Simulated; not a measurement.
System MgSe (space group F-43m, No. 216); source of the atomic positions: the geometry relaxed with DFT, PBE, PAW with the program's default frozen-core files, scalar-relativistic; the starting structure was generated, so it need not be a known form of this composition.

```cif
data_structure
_symmetry_space_group_name_H-M 'F-43m'
_symmetry_Int_Tables_number 216
_cell_length_a 5.9959
_cell_length_b 5.9959
_cell_length_c 5.9959
_cell_angle_alpha 90.000
_cell_angle_beta 90.000
_cell_angle_gamma 90.000
_cell_volume 215.56
loop_
_atom_site_label
_atom_site_type_symbol
_atom_site_symmetry_multiplicity
_atom_site_Wyckoff_symbol
_atom_site_fract_x
_atom_site_fract_y
_atom_site_fract_z
_atom_site_occupancy
Mg1 Mg 4 a 0.00000 0.00000 0.00000 1
Se1 Se 4 d 0.25000 0.25000 0.75000 1
```

Bonds are taken as Mg–Se below 2.9 Å. Atoms with one bond or none are removed and atoms with two bonds are replaced by edges, until no such atom is left.

What net does this leave?

The result is a uninodal 4-connected, three-periodic net: Mg and Se are 4-connected nodes. It is the dia net, known from diamond, zinc blende and cristobalite. It is a single net, without interpenetration.

```json
{"node": "Mg and Se", "links": "4", "point symbol": "6⁶", "coordination sequence": "4 12 24 42 64 92 124 162"}
```

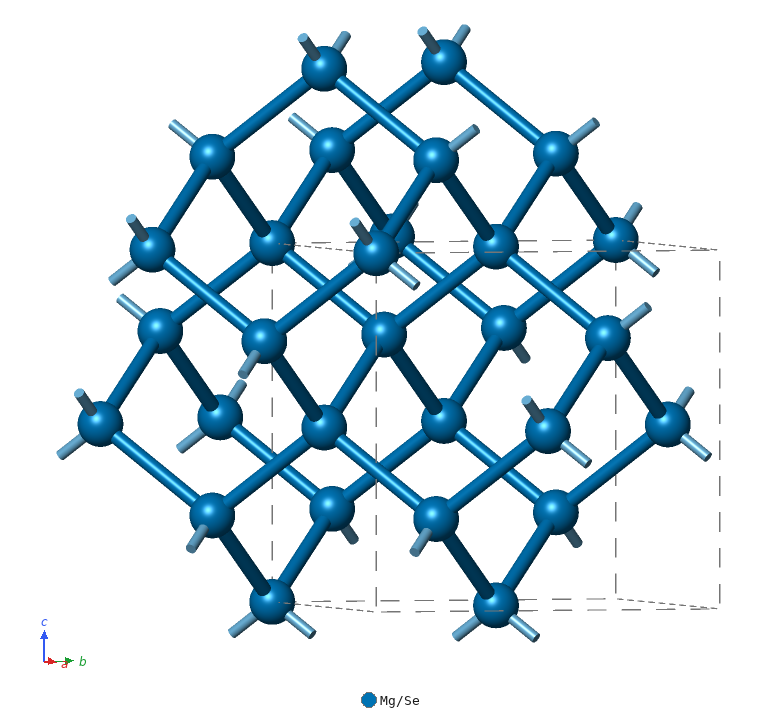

Nodes are coloured by topological kind. Edges to nodes outside the piece are drawn as stubs.

Cost: the run behind this (2 atoms in its input) took 8 s of wall time on one thread of Arm Neoverse V2, with a peak memory of 0.35 GiB. The command was `dft run input.yaml --threads 1 --pin off --max-ram 2048MiB --backend cpu --events-out ev --progress --plain --runs-dir out`. The host was shared, and the program was a development build.
